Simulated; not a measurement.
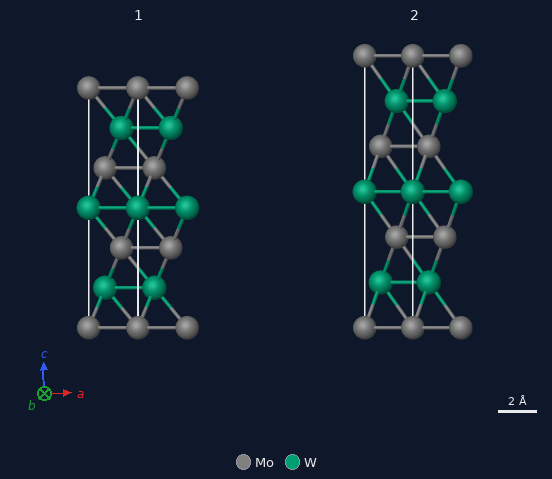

Two geometries of crystalline MoW (a generated structure, set up in R-3m) (coarse preliminary run), drawn at one scale. One is the start of a relaxation, the other its converged end. The picture is a ball-and-stick view of the conventional cell (3 times the calculation's cell), repeated 2 × 1 × 1 with one cell outlined, seen along the b axis. Lengths and directions refer to the drawn axes.

All numbers below come from an electronic-structure code, DFT PBE, scalar-relativistic, plane waves, PAW. (plane-wave cutoff 420 eV; k-point mesh 6 × 6 × 6; occupations gaussian; smearing width 0.1 eV; no spin polarisation; cell and atoms relaxed; force threshold 0.04 eV/Å; at most 70 steps)

Which geometry has the lower energy?

Answer. Structure 1 is the relaxed one. The atoms keep their places relative to the cell (all moves are under 0.005 Å). The volume changes by −7.6 %, with a = b 2.923 → 2.993 Å (+2.4 %), c 14.320 → 12.624 Å (−11.8 %). Among the contacts that change: Mo–W 2.923 → 2.723 Å, W–W 2.923 → 2.993 Å, Mo–Mo 2.923 → 2.993 Å. The space group stays R-3m (No. 166). After 8 accepted moves (10 points after the start) the energy has fallen by 169 meV per atom. All forces vanish by symmetry, so only the cell relaxes. Pressure: −18.60 GPa at the start and −0.02 GPa at the end. The line search rejected the trial step at point 8 of the run, counted from 0. At 1 point the geometry stayed and the basis and grid were re-selected for the new cell (energy shift of 0.3 meV per atom at most each time). The run took 7.5 s on 1 thread of Intel(R) Xeon(R) 6975P-C (Granite Rapids), with other jobs on the host, peak memory 0.34 GiB.
